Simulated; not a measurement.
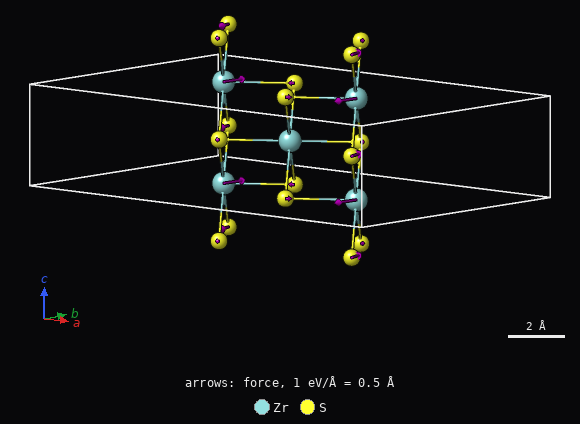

Starting geometry of a wire of composition ZrS2 with the computed forces as purple arrows. Style: ball-and-stick. Shown: the cell of the calculation, with the vacuum cut short, from a free direction.

Case: zigzag ribbon, 3 formula units a period, edge spins parallel.

Computed with DFT PBE, scalar-relativistic, plane waves, PAW. Set-up: plane-wave cutoff 420 eV; k-point mesh 1 × 1 × 15; occupations gaussian; smearing width 0.05 eV; collinear spin; cell relaxed at fixed a, b, alpha, beta, gamma; force threshold 0.02 eV/Å; at most 45 steps.

**What follows when this structure is relaxed?**

It isn't relaxed: the largest force vector, on Zr atoms, is 2.39 eV/Å. The final displacements follow the starting forces only in part (cosine between the two patterns 0.56). The largest moves relative to the layer's centre, 0.39 Å, are those of Zr atoms. Largest moves by element: Zr 0.39 Å, S 0.28 Å. Along the periodic axis the drawn cell goes c 3.686 → 3.623 Å (−1.7 %). Near-neighbour distances that change, for instance: S–Zr 2.574 → 2.444 Å, S–Zr 2.574 → 2.479 Å, S–Zr 2.574 → 2.623 Å, S–Zr 2.574 → 2.544 Å. Bond angles that change, for instance: S–Zr–S 180.0° → 160.5°, S–Zr–S 91.4° → 107.8°, S–Zr–S 91.4° → 95.7°. The energy falls by 0.874 eV per cell of the calculation in 5 accepted moves (6 points after the start). The largest force component goes from 2.4 to 0.0071 eV/Å. At 1 point the geometry stayed and the basis and grid were re-selected for the new cell (energy shift of 0.3 meV per cell of the calculation at most each time). The program noted that the starting moments weren't kept.

The PBE cell relaxation behind this (9 atoms in its input) took 2.5 min of wall time on 4 threads of Arm Neoverse V1, with a peak memory of 1.7 GiB. The command was `dft run input.yaml --threads 4 --pin off --max-ram 11264MiB --backend cpu --events-out ev --progress --plain --runs-dir out`. The host was shared, and the program was a development build.
